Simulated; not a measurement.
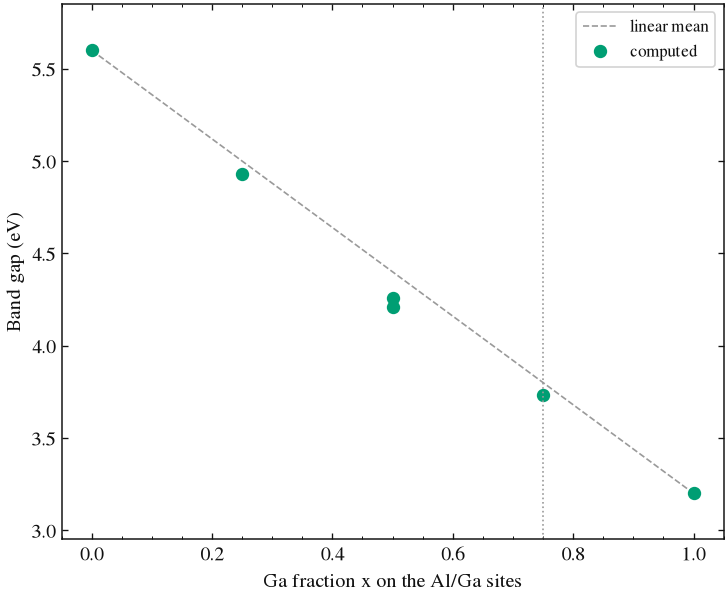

Band gap against composition for ordered alloys between AlN (x = 0) and GaN (x = 1) on the wurtzite lattice, each cell relaxed with r2SCAN. Gaps are the smallest over the k points computed, and direct or indirect in the zone of each ordered cell. HSE06, built-in PAW set, no spin polarisation, no spin-orbit coupling.

| cell | x | atoms | space group | volume (Å³/atom) | gap (eV) | kind |
| --- | --- | --- | --- | --- | --- | --- |
| AlN | 0.00 | 4 | P6_3mc | 10.40 | 5.60 | direct |
| Al$_{3}$GaN$_{4}$ | 0.25 | 8 | Pm | 10.65 | 4.93 | direct |
| AlGaN$_{2}$ | 0.50 | 4 | P3m1 | 10.90 | 4.21 | direct |
| AlGaN$_{2}$ | 0.50 | 8 | Pmn2_1 | 10.89 | 4.26 | direct |
| AlGa$_{3}$N$_{4}$ | 0.75 | 8 | Pm | 11.13 | 3.73 | direct |
| GaN | 1.00 | 4 | P6_3mc | 11.37 | 3.20 | direct |

Question: Estimate the gap of AlGa$_{3}$N$_{4}$ (x = 0.75, 8 atoms, space group P3m1).

Answer: The linear mean of the end compounds is 3.80 eV; the mean bowing of the other cells, 0.5 eV, turns it into 3.70 eV. The run gives 3.64 eV (direct), 0.16 eV under the mean: a bowing parameter b = (mean − gap)/[x(1 − x)] of 0.9 eV.

The end compounds differ by 3.0 % in lattice parameter (cube root of the volume). Small ordered cells aren't random alloys; their gaps depend on the ordering. The PAW data sets were made with another functional. Al$_{3}$GaN$_{4}$, AlGaN$_{2}$ and AlGa$_{3}$N$_{4}$: the cell was built by a generator and needn't be a form met in nature. AlGaN$_{2}$, AlGa$_{3}$N$_{4}$ and GaN: the k mesh is thin for exact exchange. AlGa$_{3}$N$_{4}$: the k mesh is coarse, so the values aren't converged, least of all with exact exchange.

Cost: 6 of the runs behind this (HSE06 single point; inputs of 4 to 8 atoms) took 24 s to 2 min of wall time each (median 94 s), on 2 to 4 threads of various AMD EPYC, Arm Neoverse and Intel Xeon processors, plus one NVIDIA H100 GPU for 2 of the runs. The hosts were shared with other jobs. The program was a development build.
